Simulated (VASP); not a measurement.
System: InGaN₂, space group P3m1 (No. 156), 4 atoms in the cell.

```xyz
4
Lattice="3.3648 0.0000 0.0000 -1.6824 2.9140 0.0000 0.0000 0.0000 5.4787" Properties=species:S:1:pos:R:3 pbc="T T T"
In    1.6824    0.9713    2.7343
Ga    0.0000    1.9427    5.4737
N     1.6824    0.9713    4.7989
N     0.0000    1.9427    2.0595
```

Level of theory: PBEsol, VASP PAW PBE potentials, release 64 (In_d, Ga_d, N), no spin polarisation, no spin-orbit coupling, 11×11×6 k mesh, 520 eV cutoff, Gaussian smearing of 0.02 eV; code VASP.

Predict the main features of the band structure. The path is Γ–M–K–Γ–A–L–H–A|L–M|K–H.

The bands leave a gap. The gap along this path is 0.30 eV and direct: both edges lie at Γ. Two bands meet at the valence-band top at Γ: it is doubly degenerate (spin aside). The next level lies only 0.19 eV lower. The top valence band spans 2.6 eV and the lowest conduction band 5.0 eV. The direct gaps are 2.72 eV at A, 5.07 eV at L and 0.30 eV at Γ.

The PAW data sets were made with another functional. LDA, GGA and most meta-GGA functionals understate gaps. The cell was built from a pattern and not relaxed, so its bond lengths can be off.

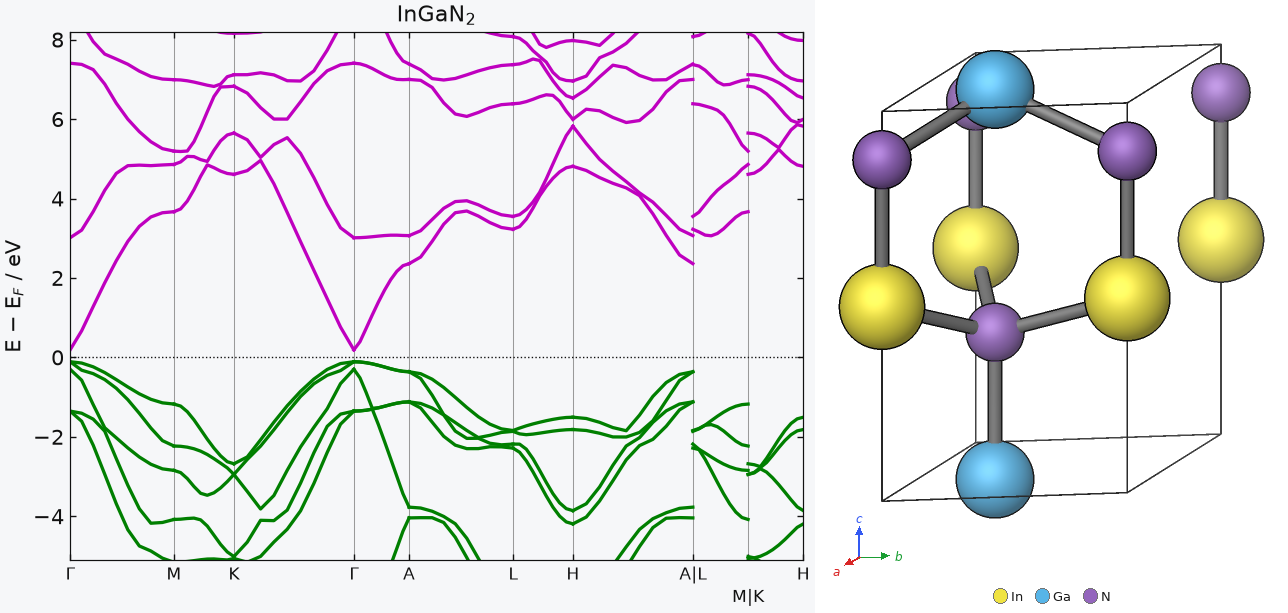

Band structure, beside the structure. Energies are counted from the Fermi level.

Cost: the PBEsol band structure behind this (4 atoms in its input) took 2 min of wall time on one MPI rank of Intel Xeon Platinum 8488C (Sapphire Rapids). The command was `mpirun -np 1 vasp_std > vasp.out`. The host was shared, so the time is rough.
